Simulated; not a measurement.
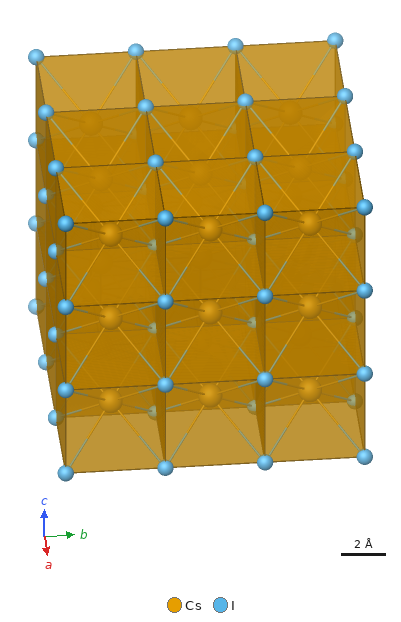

The input geometry (polyhedral view of the cell of the calculation, repeated 2 × 2 × 2, seen at an oblique angle; polyhedra are completed across the faces of the cell). An atom can appear more than once, as a periodic image.

## Single-point calculation of CsI

The run: single-point calculation of CsI (Pm-3m, 2 atoms in the cell). Method and program: DFT, r2SCAN, plane waves, PAW, no spin polarisation.

The structure was built on a prototype by a generator. The geometry comes from this level: r2SCAN. It belongs to a series of runs on one base structure; here: basis.xc_grid = 3.

Input:
```yaml
crystal:
  lattice:
    - [4.6081405142, 0.0, 0.0]
    - [0.0, 4.6081405142, 0.0]
    - [0.0, 0.0, 4.6081405142]
  atoms:
    - { symbol: Cs, position: [0.0, 0.0, 0.0] }
    - { symbol: I, position: [0.5, 0.5, 0.5] }
kpoints:
  mp_grid: { grid: [4, 4, 4] }
hamiltonian:
  xc: r2scan
scf:
  occupations: { method: fixed }
  n_extra_bands: 4
output:
  forces: true
  stress: true
  eigenvalues: true
basis:
  xc_grid: 3
```

Run on 4 threads of Arm Neoverse V1, 112 GiB of memory available, shared host.

Launched with:
```bash
dft run input.yaml --threads 4 --pin off --max-ram 3686MiB --backend cpu --events-out ev --progress --plain --runs-dir out
```

Output:
```
scf.n_extra_bands = 4 over 13 filled bands (N_el = 26.0): the run solves 17 bands
Engine: dft, aarch64-unknown-linux-gnu
Pseudopotentials: kind: paw
Pseudopotential: Cs, paw, valence charge 9, recommended cutoff 500 eV (meta_gga), Cs.paw
Pseudopotential: I, paw, valence charge 17, recommended cutoff 500 eV (meta_gga), I.paw
Functional definition: r2SCAN
  parameter k0 = 0.174
  parameter k1 = 0.065
  parameter a1 = 4.9479
  exchange = r2scan_x(k0 = k0, k1 = k1, a1 = a1)
  correlation = r2scan_c
Crystal: 2 atoms, lattice volume = 97.854 Å³
Basis set: ecut = 500 eV, 2517 PW (Γ), exchange–correlation on 108×108×108 points (27 copies of the dense FFT grid, shifted against one another)
Bands: 17, of which v1, the nominal top of the filled ones, is band 13 counted from 1 (12 counted from 0)
Symmetry: 48 space group operations
Space group: Pm-3m (ITA 221), of the structure as read, at distance tolerance 4.6e-5 Å
k-points: 10 of 64
Non-local potential: Cs, projectors of the file, l = 0: 3, l = 1: 2, l = 2: 2, l = 3: 2
Non-local potential: I, projectors of the file, l = 0: 2, l = 1: 2, l = 2: 2, l = 3: 2
PAW form: soft (Blöchl's): semilocal exchange-correlation on the pseudo side does not see the compensation charge
PAW frozen core: Cs, regenerated for the run's functional (the file was generated under x = pbe(κ = 0.804, μ = 0.2195149727645171), c = pbe(β = 0.06672455060314922))
PAW frozen core: I, regenerated for the run's functional (the file was generated under x = pbe(κ = 0.804, μ = 0.2195149727645171), c = pbe(β = 0.06672455060314922))
PAW one-centre angular grid: Cs, 302 points (default); XC on 160 Gauss nodes
PAW one-centre angular grid: I, 590 points (default); XC on 160 Gauss nodes
Initial density: superposition of atomic densities (neutral atoms: chi_scale 0, normalization atom), corrected by the library's trained network
Initial wavefunctions: pseudopotential atomic-orbital guess
Functional: x = r2scan, c = r2scan; τ floored in thin density (d = 2e-4 eV/Å³)
SCF iter   1: F=—  HF=-13217.494797 eV  |F-HF|=—  |Δ(HF+E_count)|=         —  Δρ=2.46e-3  dr2=6.44e-3  dr2_τ=6.32e-4  ethr=1.77e-3  ⟨swp⟩=5.6  Hψ=798  notcnv=0  defer=13
preconditioner: auto → Resta (q_TF=auto, 2.188 Å⁻¹)  ε∞=2.5  [insulator: Δε(μ)=4.559 eV  Ē_g=11.530 eV  n_scr=18 (ndim 8)  ℏωp=14.0 eV  f_vac=0.026  ε∞_Penn≈2.5]
SCF iter   2: F=—  HF=-13217.506516 eV  |F-HF|=—  |Δ(HF+E_count)|=   1.17e-2  Δρ=1.20e-3  dr2=1.69e-3  dr2_τ=7.10e-5  ethr=2.48e-5  ⟨swp⟩=3.2  Hψ=383  notcnv=0  defer=18
SCF iter   3: F=—  HF=-13217.506025 eV  |F-HF|=—  |Δ(HF+E_count)|=   4.91e-4  Δρ=2.33e-4  dr2=5.04e-5  dr2_τ=6.81e-6  ethr=6.51e-6  ⟨swp⟩=3.0  Hψ=379  notcnv=0  defer=18
SCF iter   4: F=—  HF=-13217.506058 eV  |F-HF|=—  |Δ(HF+E_count)|=   3.26e-5  Δρ=9.29e-5  dr2=1.30e-5  dr2_τ=2.42e-7  ethr=1.94e-7  ⟨swp⟩=2.3  Hψ=327  notcnv=0  defer=18
SCF iter   5: F=—  HF=-13217.506057 eV  |F-HF|=—  |Δ(HF+E_count)|=   6.98e-7  Δρ=1.37e-5  dr2=3.28e-7  dr2_τ=7.99e-9  ethr=4.99e-8  ⟨swp⟩=2.0  Hψ=300  notcnv=0  defer=18
SCF iter   6: F=-13217.506057 eV  HF=-13217.506057 eV  |F-HF|=1.63e-8  |Δ(HF+E_count)|=   1.24e-7  Δρ=3.89e-6  dr2=2.62e-8  dr2_τ=5.46e-10  ethr=3.85e-10  ⟨swp⟩=10.1  Hψ=1037  notcnv=0
SCF 1 converged in 6 iterations: F = -13217.506057 eV  dr2 = 2.62e-8
  greatest PAW one-centre occupation: 0.998 electrons in one spin orbital (limit 2), on the I atom at site 1 (counted from 0), in its partial waves of l = 2
SCF converged after 6 iterations
Free energy (F): -13217.506057 eV
Harris-Foulkes:  -13217.506057 eV  (|F-HF|=1.63e-8)
Internal energy: -13217.506057 eV  (E = F + TS)
E sigma→0 (E₀):  -13217.506057 eV
Fermi energy:    3.433875 eV
--- Per-component energies (eV) ---
  E_band       = -459.767067
  E_kinetic    = 331.334182
  E_local      = -2477.022778  (includes V_loc(G=0)·N_el)
  E_nonlocal   = -60.821706
  E_hartree    = 1229.422559
  E_xc         = -284.139880
  E_vxc        = -278.297350  (∫ρ·V_xc dr)
  E_paw        = -9932.774621  (= ΣΔE_a)
  E_vpaw       = -448.730013  (= ΣTr[D̂ρ^β])
  E_aug_tail   = -0.000036  (compensation charges beyond the density's cutoff)
  E_vtau       = 14.922180  (kinetic-family band-sum trace: ∫τ·v_τ [+ j·A + Jᵃ·Aᵃ] dr)
  E_ewald      = -2023.626710
  E_core_change = 0.122932  (= ΣΔE_core)
  E_smearing   = -0.000000  (= −TS)
  E_closure    = 0.000000  (closes the sum)
  Σ components = -13217.506057   (vs F -13217.506057, Δ=0.00e0)
--- Forces (eV/Å), atoms counted from 1 ---
  atom   1  Cs    -0.00000000     0.00000000     0.00000000
  atom   2  I      0.00000000    -0.00000000     0.00000000
  max |Σ_I F_I| component: 3.85e-29 eV/Å
--- Stress (GPa, compression-positive) ---
        0.033438       0.000000       0.000000
        0.000000       0.033438       0.000000
        0.000000       0.000000       0.033438
  P = ⅓ Tr σ = 0.0334 GPa (0.334 kbar)
--- Band table (eV; the first three rows and the last of 10) ---
  k-point 0: bands = ["-40.2765", "-40.2765", "-40.2765", "-40.2746", "-40.2746", "-17.5402", "-7.4784", "-3.8862", "-3.8862", "-3.8862", "3.3442", "3.3442", "3.3442", "7.9496", "8.0972", "8.0972", "11.8031"]
  k-point 1: bands = ["-40.2766", "-40.2766", "-40.2765", "-40.2746", "-40.2745", "-17.5287", "-7.4821", "-3.9529", "-3.8576", "-3.8576", "2.5523", "3.2812", "3.2812", "8.4618", "9.0030", "9.3593", "11.6790"]
  k-point 2: bands = ["-40.2766", "-40.2766", "-40.2765", "-40.2746", "-40.2744", "-17.5171", "-7.4888", "-4.0057", "-3.8284", "-3.8284", "1.9525", "3.2155", "3.2155", "9.1089", "10.4727", "10.6684", "10.7223"]
  k-point 9: bands = ["-40.2766", "-40.2766", "-40.2766", "-40.2743", "-40.2743", "-17.4768", "-7.2052", "-4.1193", "-4.1193", "-4.1193", "2.1881", "2.1881", "2.1881", "11.0985", "11.0985", "11.0985", "11.8525"]
```

Summary:

- outcome: converged
- space group (tolerance 0.01 Å): Pm-3m (221)
- electrons treated: 26
- free energy: −13217.5061 eV
- Fermi energy: 3.434 eV
- gap on the k-point mesh: 4.52 eV
- pressure: 0.03 GPa
- largest force (length of the vector): under 0.001 eV/Å
- wall time: 1.3 s (CPU time 4.2 s)
- peak memory: 0.45 GiB

Notes:

Settings chosen away from the usual ones: basis.xc_grid = 3.
